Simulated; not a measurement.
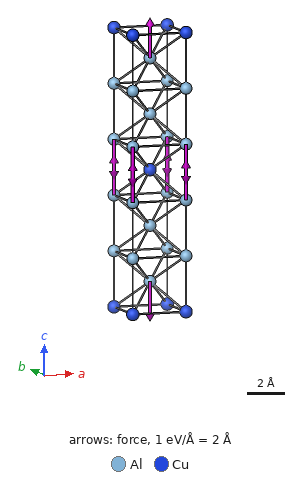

Starting geometry of crystalline Al$_{4}$Cu (a generated structure, set up in I4/mmm) (coarse preliminary run) with the computed forces as purple arrows. A ball-and-stick model of the conventional cell (2 times the calculation's cell), seen slightly off an axis. Lengths and directions refer to the drawn axes.

The calculation used DFT PBE, scalar-relativistic, plane waves, PAW. Set-up: plane-wave cutoff 420 eV; k-point mesh 8 × 8 × 8; occupations gaussian; smearing width 0.1 eV; no spin polarisation; cell and atoms relaxed; force threshold 0.04 eV/Å; at most 70 steps.

### What follows when this structure is relaxed?

It isn't relaxed: the largest force vector, on Al atoms, is 1.13 eV/Å. The atoms end up moving mostly along the starting forces (cosine between the two patterns 0.99). Over 9 accepted moves (12 points after the start) the energy falls by 142 meV per atom. The largest force component goes from 1.1 to 0.015 eV/Å. Pressure: 3.12 GPa at the start and 0.00 GPa at the end. The line search rejected the trial step at point 6 of the run, counted from 0. At 2 points the geometry stayed and the basis and grid were re-selected for the new cell (energy shift of 9.9 meV per atom at most each time). The largest moves relative to the cell, 0.21 Å, are those of Al atoms. Cu stays in place. The volume changes by +1.9 %, with a = b 3.111 → 2.840 Å (−8.7 %), c 15.554 → 19.016 Å (+22.3 %). Among the contacts that change: Al–Al 3.111 → 3.384 Å, Al–Al 3.111 → 2.840 Å, Cu–Cu 3.111 → 2.840 Å, Al–Al 2.694 → 2.888 Å. The space group stays I4/mmm (No. 139).

Cost: the PBE cell relaxation behind this (5 atoms in its input) needed 2 min of wall time on one thread of Intel Xeon at 2.7 GHz, with a peak memory of 0.43 GiB. Command: `dft run input.yaml --threads 1 --pin off --max-ram 2560MiB --backend cpu --events-out ev --progress --plain --runs-dir out`. The host was shared, and the program was a development build.
